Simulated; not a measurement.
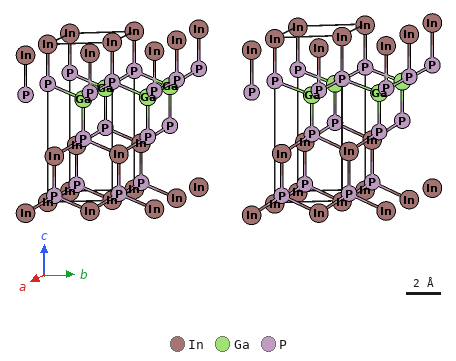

Two geometries of solid In$_{2}$GaP$_{3}$ (a generated structure, set up in P3m1) (coarse preliminary run), drawn at one scale. One is the start of a relaxation, the other its converged end. A ball-and-stick model of the cell of the calculation, repeated 2 × 2 × 1 with one cell outlined, seen slightly off an axis.

Theory: DFT PBE, scalar-relativistic, plane waves, PAW. Settings: plane-wave cutoff 420 eV; k-point mesh 6 × 6 × 2; occupations gaussian; smearing width 0.1 eV; no spin polarisation; cell and atoms relaxed; force threshold 0.04 eV/Å; at most 70 steps.

### Which of the two is the end point?

The right one is the relaxed one. Over 3 accepted moves (4 points after the start) the energy falls by 0.778 eV per cell of the calculation. The largest force component goes from 1.6 to 0.015 eV/Å. Pressure: 11.92 GPa at the start and −0.03 GPa at the end. At 1 point the geometry stayed and the basis and grid were re-selected for the new cell (energy shift of 5.7 meV per cell of the calculation at most each time). The atom that moves furthest relative to the cell is a P atom (0.13 Å along +c). Largest moves by element: P 0.13 Å, In 0.07 Å, Ga 0.01 Å. Cell: a = b 3.939 → 4.110 Å (+4.3 %), c 9.649 → 10.087 Å (+4.5 %). Volume +13.8 %. Some distances before and after: In–P 2.412 → 2.582 Å, In–P 2.412 → 2.545 Å, Ga–P 2.412 → 2.480 Å, Ga–P 2.412 → 2.383 Å. Bond angles that change, for instance: P–Ga–P 109.5° → 106.9°, In–P–Ga 109.5° → 106.9°, P–Ga–P 109.5° → 111.9°. The space group stays P3m1 (No. 156).

The PBE cell relaxation behind this (6 atoms in its input) took 33 s of wall time on one thread of Arm Neoverse V2, with a peak memory of 0.39 GiB. Launch command: `dft run input.yaml --threads 1 --pin off --max-ram 2560MiB --backend cpu --events-out ev --progress --plain --runs-dir out`. The host was shared with other jobs. The program was a development build.
